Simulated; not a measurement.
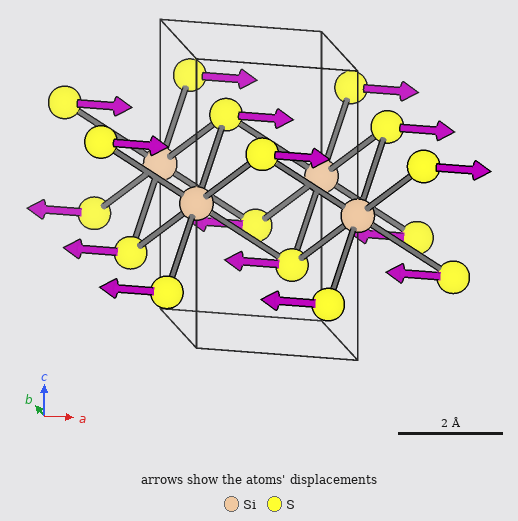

The lowest optical mode of solid SiS2 (a generated structure), space group P-3m1 (No. 164), at the zone centre. Displacements are drawn as purple arrows; their common scale and sign are arbitrary. Style: ball-and-stick. Shown: the cell of the calculation, slightly off an axis.

Level of theory: DFT PBE+D3(BJ), scalar-relativistic, plane waves, PAW. Settings: plane-wave cutoff 420 eV; k-point mesh 12 × 12 × 6; occupations fixed; no spin polarisation.

Frequencies are those without the non-analytic (LO–TO) term.

Is this crystal at a minimum with respect to the drawn distortion?

Answer. Yes: this softest mode has a real frequency, and so have all others here. That speaks for this wave vector alone: the rest of the zone isn't judged here. This is the E_g mode (doubly degenerate; one member of the set is drawn) at 235 cm⁻¹, the lowest optical level, Raman-active by symmetry. The Si atoms stay at rest; atoms of one kind move against one another, with no net shift of their sublattice.

Run time: the PBE+D3(BJ) phonon run behind this took 5.8 min (wall time) on one thread of Intel Xeon Platinum 8488C (Sapphire Rapids), with a peak memory of 0.99 GiB. The host was shared, so the time is rough. The program was a development build.
